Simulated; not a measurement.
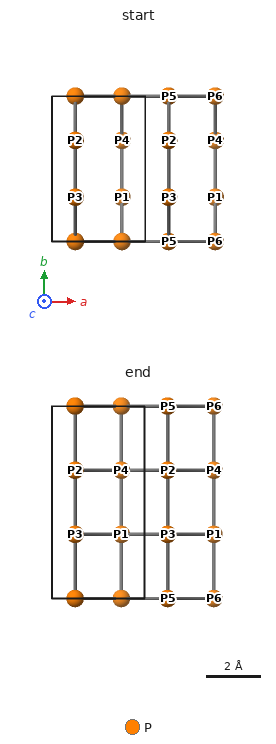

The structure of a crystal of P (a generated structure, set up in Pmma) (coarse preliminary run) before (top) and after (bottom) a relaxation, at one scale.

The picture is a ball-and-stick view of the cell of the calculation, repeated 2 × 1 × 1 with one cell outlined, seen along the c axis.

Theory: DFT PBE, scalar-relativistic, plane waves, PAW.

The input:
```yaml
crystal:
  lattice:
    - [3.51746567, 0.0, 0.0]
    - [0.0, 5.48318589, 0.0]
    - [0.0, 0.0, 5.10738085]
  atoms:
    - { symbol: P, position: [0.75, 0.30461984, 0.11960499] }
    - { symbol: P, position: [0.25, 0.69538016, 0.88039501] }
    - { symbol: P, position: [0.25, 0.30461984, 0.88039501] }
    - { symbol: P, position: [0.75, 0.69538016, 0.11960499] }
    - { symbol: P, position: [0.25, 0.0, 0.61893749] }
    - { symbol: P, position: [0.75, 0.0, 0.38106251] }
basis:
  ecutwfc: 420
kpoints:
  mp_grid: { grid: [6, 4, 4] }
hamiltonian:
  xc: pbe
scf:
  occupations: { method: gaussian, width: 0.1 }
  lower_state_search: "off"
output:
  forces: true
  stress: true
  eigenvalues: true
relax:
  adjacent_minimum: "off"
  f_tol: 0.04
  max_steps: 70
  cell: { stress_tol: 0.4 }
```

Run as
```bash
dft run input.yaml --threads 1 --pin off --max-ram 2560MiB --backend cpu --events-out ev --progress --plain --runs-dir out
```

Question: Summarise the run.

Answer: The largest moves relative to the cell, 0.49 Å, are those of P1, P2, P3 and P4. P3 goes roughly along [0 1 −3]. Cell: a 3.517 → 3.488 Å (−0.8 %), b 5.483 → 7.256 Å (+32.3 %), c 5.107 → 3.467 Å (−32.1 %). Volume −10.9 %. Near-neighbour distances that change, for instance: P1–P3 4.265 → 2.471 Å, P5–P6 4.271 → 2.484 Å, P1–P3 (another image) 2.141 → 2.446 Å, P5–P6 (another image) 2.138 → 2.434 Å. New near contacts form: P1–P3 (4.27 → 2.47 Å), P2–P4 (4.27 → 2.47 Å), P5–P6 (4.27 → 2.48 Å). Bond angles that change, for instance: P2–P5–P3 102.7° → 178.7°, P4–P1–P6 141.4° → 179.4°, P3–P1–P6 110.9° → 90.4°. The space group, which depends on the tolerance, stays Pmma (No. 51). Over 19 accepted moves (24 points after the start) the energy falls by 4.818 eV per cell of the calculation. Largest force component: 0.32 eV/Å at the start, 0.00046 eV/Å at the end. Pressure: 23.33 GPa at the start and 0.05 GPa at the end. The line search rejected the trial steps at points 11, 12, 16 of the run, counted from 0. At 2 points the geometry stayed and the basis and grid were re-selected for the new cell (energy shift of 0.163 eV per cell of the calculation at most each time).

The PBE cell relaxation behind this (6 atoms in its input) took 1.8 min on one thread of Arm Neoverse V2, with a peak memory of 0.35 GiB. The host was shared, so the time is rough. The program was a development build.
